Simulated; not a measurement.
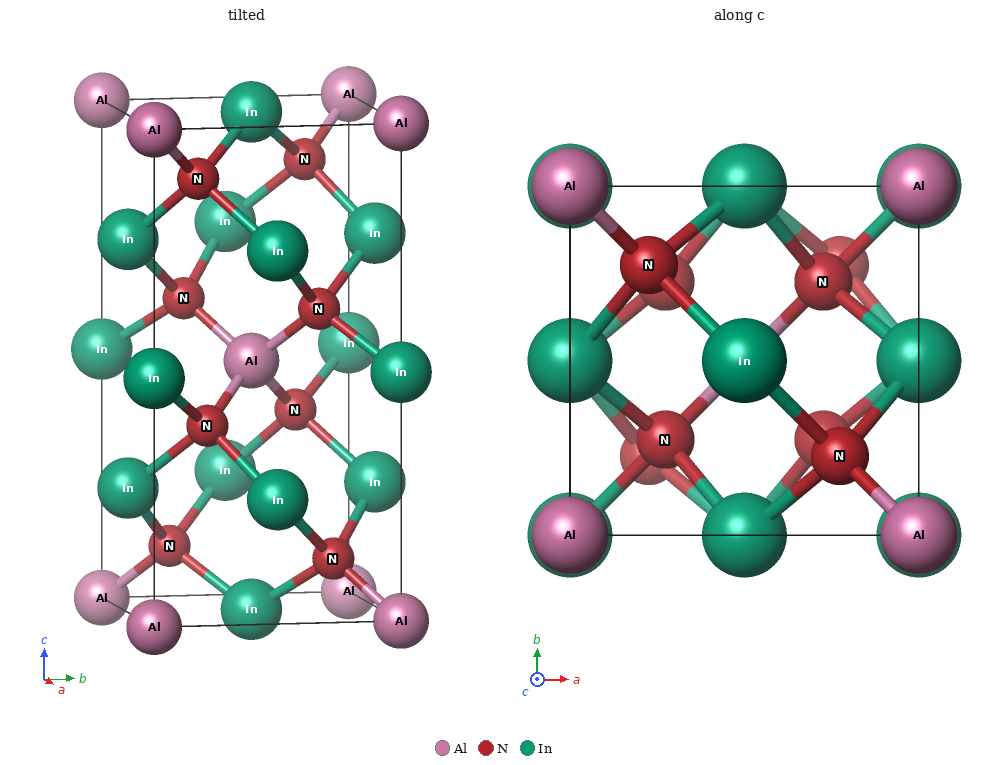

We look at a ball-and-stick model of the crystal slightly off an axis and along the c axis. The conventional unit cell is drawn as a box.

AlIn$_{3}$N$_{4}$, space group I-42m (No. 121), a = 4.84 Å, b = 4.84 Å, c = 9.61 Å, α = 90.00°, β = 90.00°, γ = 90.00°.

Level of theory and settings: unnamed code, difference of finished runs, DFT, HSE06, plane waves, PAW, plane waves up to 420 eV.

Classify it as metallic or gapped, with the value.

Answer. A semiconductor at this level, with a gap of 1.48 eV.

Provenance: a structure type filled with these elements by a generator (whether the compound takes this form wasn't checked). Earlier steps of the study may have refined or changed the cell and positions. It went into a calculation with the program.
